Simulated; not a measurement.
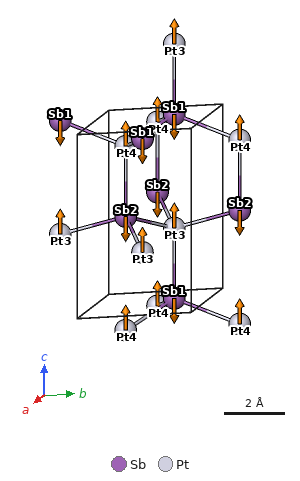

This is a relaxation of solid SbPt (built on the wurtzite_186 type) (coarse preliminary run). The starting structure is drawn; orange arrows show the displacements (the part carried along by the change of the cell is left out), magnified 50 times.

Style: ball-and-stick. Shown: the cell of the calculation, slightly off an axis.

Case: wurtzite type (P6_3mc, No. 186).

The calculation used DFT PBE, scalar-relativistic, plane waves, PAW. (plane-wave cutoff 420 eV; k-point mesh 6 × 6 × 4; occupations gaussian; smearing width 0.1 eV; no spin polarisation; cell and atoms relaxed; force threshold 0.04 eV/Å; at most 70 steps)

**What did the optimiser do to the structure, and how much energy did it gain?**

The largest moves relative to the cell, 0.018 Å, are those of Sb1, Sb2, Pt3 and Pt4. Pt3 goes along +c. Largest moves by element: Pt 0.018 Å, Sb 0.018 Å. The drawn cell changes as follows: a = b 3.940 → 4.311 Å (+9.4 %), c 6.311 → 6.718 Å (+6.5 %); the volume changes by +27.4 %. Among the contacts that change: Sb1–Pt4 2.394 → 2.601 Å, Sb1–Pt3 2.411 → 2.603 Å. The space group stays P6_3mc (No. 186). After 4 accepted moves (5 points after the start) the energy has fallen by 2.361 eV per cell of the calculation. The largest force component goes from 0.047 to 0.0062 eV/Å. The pressure goes from 40.53 to 0.26 GPa. At 1 point the geometry stayed and the basis and grid were re-selected for the new cell (energy shift of 16.5 meV per cell of the calculation at most each time).

The PBE cell relaxation behind this (4 atoms in its input) took 18 s (wall time) on one thread of Intel Xeon 6975P-C (Granite Rapids), with a peak memory of 0.41 GiB. Command: `dft run input.yaml --threads 1 --pin off --max-ram 2560MiB --backend cpu --events-out ev --progress --plain --runs-dir out`. The host was shared, so the time is rough. The program was a development build.
